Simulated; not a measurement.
**Run report: InGa$_{3}$P$_{4}$, band-structure calculation (part 2 of 2)**

Continued. System: InGa$_{3}$P$_{4}$ (R3m, 8 atoms in the cell). Method: DFT, r2SCAN, plane waves, PAW, no spin polarisation; cutoff 500 eV, 8×8×8 k-mesh, fixed occupations. The structure was built on a prototype by a generator; it need not be a known phase. The geometry comes from this level: r2SCAN.

Geometry of the input (Å; fractional positions):
```
1.9664  1.1353  12.8959
-1.9664  1.1353  12.8959
0.0000  -2.2706  12.8959
Ga 0.9973  -0.0027  -0.0027
Ga 0.2501  0.2501  0.2501
Ga 0.5027  0.5027  0.5027
In 0.7505  0.7505  0.7505
P  0.3111  0.3111  0.3111
P  0.5638  0.5638  0.5638
P  0.8164  0.8164  0.8164
P  0.0580  0.0580  0.0580
```

## File bands.tsv, continued
```
0.000000	-15.313423	-15.282222	-15.242019	-15.236655	-15.236655	-15.208617	-15.208617	-15.195169	-15.195169	-15.145749	-15.145749	-15.116636	-15.116636	-15.113279	-15.113279	-14.873554	-14.803374	-14.803374	-14.622186	-14.622186	-12.940980	-12.220660	-11.990686	-10.837405	-6.797632	-4.149689	-3.993324	-1.437223	-1.437223	-1.038060	-1.038060	-0.717185	-0.717185	-0.262574	0.000000	0.000000	1.451628	1.634636	1.894590	2.823306	3.961137	3.961137
0.243611	-15.312830	-15.283547	-15.241306	-15.236592	-15.236592	-15.208711	-15.208711	-15.195148	-15.195148	-15.145781	-15.145781	-15.116702	-15.116702	-15.113196	-15.113196	-14.873753	-14.803377	-14.803377	-14.622188	-14.622188	-12.837187	-12.585534	-11.384200	-11.235605	-6.030493	-5.869364	-1.903822	-1.783099	-1.404601	-1.404601	-1.147352	-1.147352	-0.580077	-0.580077	-0.069999	-0.069999	1.513137	1.828618	2.176665	2.999460	4.112647	4.152882
1.292213	-15.323306	-15.316751	-15.310844	-15.243108	-15.208599	-15.196786	-15.179611	-15.174856	-15.173250	-15.152443	-15.151068	-15.126800	-15.119468	-15.117102	-15.108599	-14.962557	-14.750782	-14.733784	-14.630988	-14.626363	-10.408838	-10.368995	-10.208994	-9.909824	-6.694766	-6.688819	-6.621454	-5.829775	-4.232036	-4.136772	-3.964275	-3.616188	-2.539641	-2.530532	-2.254313	-2.204275	2.710198	2.749639	3.534316	3.653171	4.835942	5.039171
1.457118	-15.323306	-15.316751	-15.310844	-15.243108	-15.208599	-15.196786	-15.179611	-15.174856	-15.173250	-15.152443	-15.151068	-15.126800	-15.119468	-15.117102	-15.108599	-14.962557	-14.750782	-14.733784	-14.630988	-14.626363	-10.408838	-10.368995	-10.208994	-9.909824	-6.694766	-6.688819	-6.621454	-5.829775	-4.232036	-4.136772	-3.964275	-3.616188	-2.539641	-2.530532	-2.254313	-2.204275	2.710198	2.749639	3.534316	3.653171	4.835942	5.039171
2.006183	-15.338249	-15.316792	-15.304744	-15.240630	-15.207765	-15.205701	-15.180805	-15.173922	-15.165707	-15.161344	-15.138931	-15.137458	-15.118903	-15.108842	-15.101254	-14.980694	-14.744765	-14.733536	-14.659457	-14.585239	-10.942708	-10.709196	-10.260213	-10.045773	-6.760608	-6.725975	-6.665104	-5.959847	-3.335231	-3.303480	-2.889639	-2.591015	-2.333638	-2.238403	-1.736440	-1.329842	1.780264	2.081852	2.513273	2.771779	2.961710	3.045714
2.549021	-15.323263	-15.316796	-15.310862	-15.243132	-15.208584	-15.196775	-15.179592	-15.174840	-15.173304	-15.152229	-15.151286	-15.126775	-15.119454	-15.117135	-15.108612	-14.962548	-14.750789	-14.733770	-14.630444	-14.626920	-10.400209	-10.374339	-10.209283	-9.909903	-6.699242	-6.686571	-6.620755	-5.829786	-4.230965	-4.110120	-4.001081	-3.610899	-2.621217	-2.447220	-2.316069	-2.143821	2.578033	3.076418	3.122606	3.929701	4.543726	5.471028
2.712057	-15.323263	-15.316796	-15.310862	-15.243132	-15.208584	-15.196775	-15.179592	-15.174840	-15.173304	-15.152229	-15.151286	-15.126775	-15.119454	-15.117135	-15.108612	-14.962548	-14.750789	-14.733770	-14.630444	-14.626920	-10.400209	-10.374339	-10.209283	-9.909903	-6.699242	-6.686571	-6.620755	-5.829786	-4.230965	-4.110120	-4.001081	-3.610899	-2.621217	-2.447220	-2.316069	-2.143821	2.578033	3.076418	3.122606	3.929701	4.543726	5.471028
3.236358	-15.339180	-15.314772	-15.305717	-15.240897	-15.207921	-15.205161	-15.180524	-15.174093	-15.166104	-15.161395	-15.138351	-15.137489	-15.119401	-15.108780	-15.101357	-14.980628	-14.744765	-14.733532	-14.659451	-14.585239	-10.953984	-10.640049	-10.407710	-9.942845	-6.975195	-6.793967	-6.429393	-5.841578	-3.434728	-3.357982	-2.954757	-2.880236	-2.376933	-2.024811	-1.347745	-1.178369	1.621032	1.757595	1.913358	2.351173	2.996691	4.764834
```

## File rho_z.tsv
```
# z_ang	rho[e/angstrom^3]
# format = dft-planar-average/11
# lattice	1.966364074	1.135280828	12.895918363
# lattice	-1.966364074	1.135280828	12.895918363
# lattice	0.000000000	-2.270561655	12.895918363
# sites	8
# site	31	1.966364074	1.135280828	12.793333359
# site	31	0.000000000	0.000000000	9.674647492
# site	31	0.000000000	0.000000000	19.448888032
# site	49	0.000000000	0.000000000	29.035847231
# site	15	0.000000000	0.000000000	12.036938434
# site	15	0.000000000	0.000000000	21.811186700
# site	15	0.000000000	0.000000000	31.584467594
# site	15	0.000000000	0.000000000	2.245813559
0.000000	5.320575e-1
0.436476	4.841317e-1
0.872952	3.998723e-1
1.309428	3.353779e-1
1.745904	3.242145e-1
2.182380	3.701995e-1
2.618856	4.502621e-1
3.055332	5.135645e-1
3.491808	5.109354e-1
3.928284	4.437939e-1
4.364760	3.632967e-1
4.801236	3.201566e-1
5.237712	3.351982e-1
5.674188	4.017441e-1
6.110664	4.847657e-1
6.547140	5.290492e-1
6.983616	5.036374e-1
7.420092	4.357113e-1
7.856568	3.786717e-1
8.293044	3.597839e-1
8.729520	3.712922e-1
9.165996	3.923504e-1
9.602472	4.060490e-1
10.038948	4.044188e-1
10.475424	3.886669e-1
10.911900	3.684314e-1
11.348376	3.604701e-1
11.784852	3.836397e-1
12.221328	4.431000e-1
12.657804	5.101370e-1
```

## File v_z.tsv
```
# z_ang	v_es[eV]	v_tot[eV]
# format = dft-planar-average/11
# xc	r2scan
# density_cutoff_ev	2000
# datasets	Ga=:simpson_from_first_knot:soft:shift=0	In=:simpson_from_first_knot:soft:shift=0	P=:simpson_from_first_knot:soft:shift=0
# lattice	1.966364074	1.135280828	12.895918363
# lattice	-1.966364074	1.135280828	12.895918363
# lattice	0.000000000	-2.270561655	12.895918363
# sites	8
# site	31	1.966364074	1.135280828	12.793333359
# site	31	0.000000000	0.000000000	9.674647492
# site	31	0.000000000	0.000000000	19.448888032
# site	49	0.000000000	0.000000000	29.035847231
# site	15	0.000000000	0.000000000	12.036938434
# site	15	0.000000000	0.000000000	21.811186700
# site	15	0.000000000	0.000000000	31.584467594
# site	15	0.000000000	0.000000000	2.245813559
0.000000	3.506998e0	-6.300094e0
0.436476	3.663729e0	-6.119700e0
0.872952	3.724010e0	-6.003230e0
1.309428	3.713230e0	-5.990660e0
1.745904	3.694273e0	-5.986950e0
2.182380	3.716470e0	-5.947476e0
2.618856	3.801046e0	-5.875940e0
3.055332	3.909498e0	-5.774366e0
3.491808	3.970722e0	-5.725150e0
3.928284	3.946909e0	-5.725012e0
4.364760	3.851746e0	-5.793120e0
4.801236	3.734257e0	-5.903297e0
5.237712	3.641341e0	-5.986001e0
5.674188	3.606911e0	-6.049942e0
6.110664	3.618584e0	-6.074932e0
6.547140	3.613369e0	-6.138766e0
6.983616	3.535665e0	-6.288881e0
7.420092	3.369319e0	-6.525494e0
7.856568	3.150909e0	-6.858629e0
8.293044	2.945447e0	-7.143193e0
8.729520	2.811031e0	-7.337795e0
9.165996	2.778746e0	-7.439146e0
9.602472	2.818115e0	-7.433835e0
10.038948	2.866993e0	-7.408066e0
10.475424	2.881910e0	-7.350614e0
10.911900	2.862254e0	-7.301980e0
11.348376	2.856526e0	-7.243929e0
11.784852	2.915284e0	-7.077807e0
12.221328	3.064692e0	-6.843269e0
12.657804	3.285363e0	-6.557253e0
```

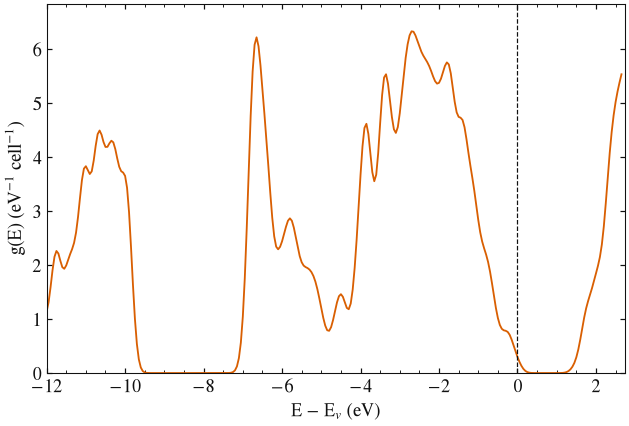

Figure 1. Density of states (the curve is built from the levels of the k mesh with Gaussians 0.3 eV wide, which also blur the band edges), with energies from the valence-band top. There is a gap of 1.45 eV on the k-point mesh. Small ripples come from the finite k-point mesh.

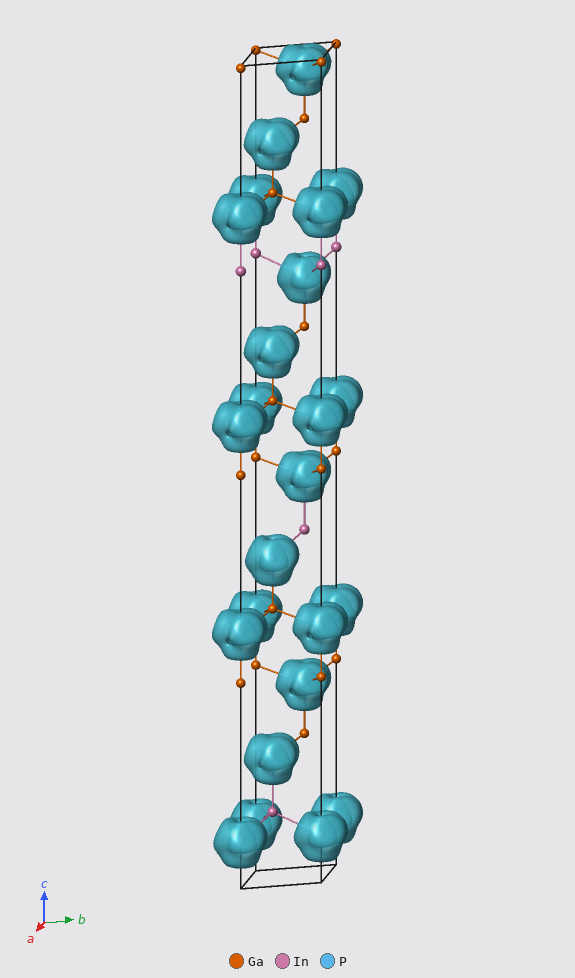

Figure 2. Isosurface of the ELF at 0.7 (cyan), seen slightly off an axis. Core shells and regions of very low density are left out. Sticks mark near contacts. The outline is the cell set on symmetry axes. Along the contacts the grid gives the following. Ga–P (2.35 Å): the ELF is about 0.75 at the midpoint. In–P (2.48 Å): the ELF is about 0.55 at the midpoint. The fields are those of the smooth PAW valence density.

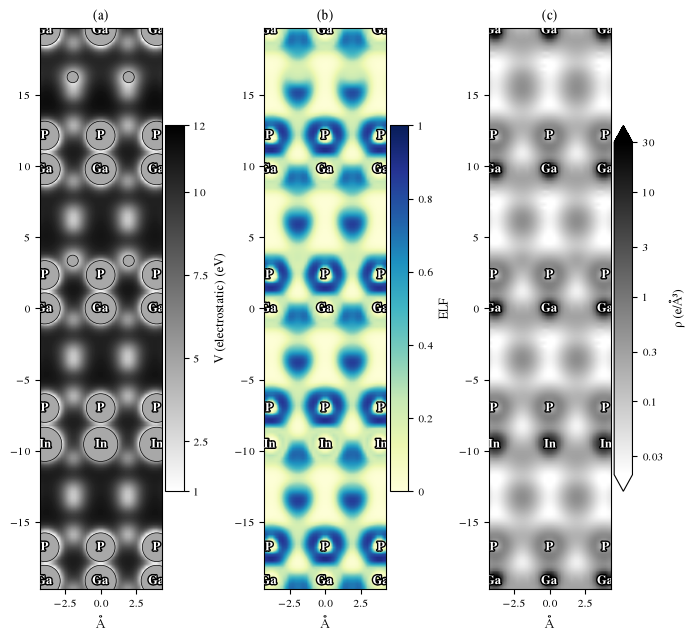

Figure 3. (a) electrostatic potential energy of an electron; (b) electron localisation function; (c) valence pseudo-density on the (100) plane of the conventional cell. Grey discs, where drawn, cover atomic cores. The section cuts through Ga, In and P sites. Ga–P (2.35 Å): the density is about 0.56 e/Å³ at the midpoint; the ELF is about 0.75 at the midpoint. In–P (2.55 Å): ρ at the midpoint is about 0.46 e/Å³; the ELF is about 0.55 at the midpoint. Away from the nuclei the density in this plane falls to 0.01 e/Å³ at its lowest. Outside the cores the potential energy rises away from the atoms and is highest about 2.3 Å from the nearest atoms; outside the discs it spans about 10 eV, and its zero is arbitrary.

## Key numbers

| quantity | value |
| --- | --- |
| outcome | converged |
| space group (tolerance 0.01 Å) | R3m (160) |
| electrons treated | 72 |
| free energy | −20022.9420 eV |
| Fermi energy | 7.011 eV |
| gap on the k-point mesh | 1.45 eV |
| pressure | −0.01 GPa |
| largest force (length of the vector) | 0.004 eV/Å |
| wall time | 34 s (CPU time 2.2 min) |
| peak memory | 1.1 GiB |

Hardware used: 4 threads of Intel Xeon Platinum 8259CL (Skylake/Cascade Lake). The host was shared with other jobs. The program was a development build.
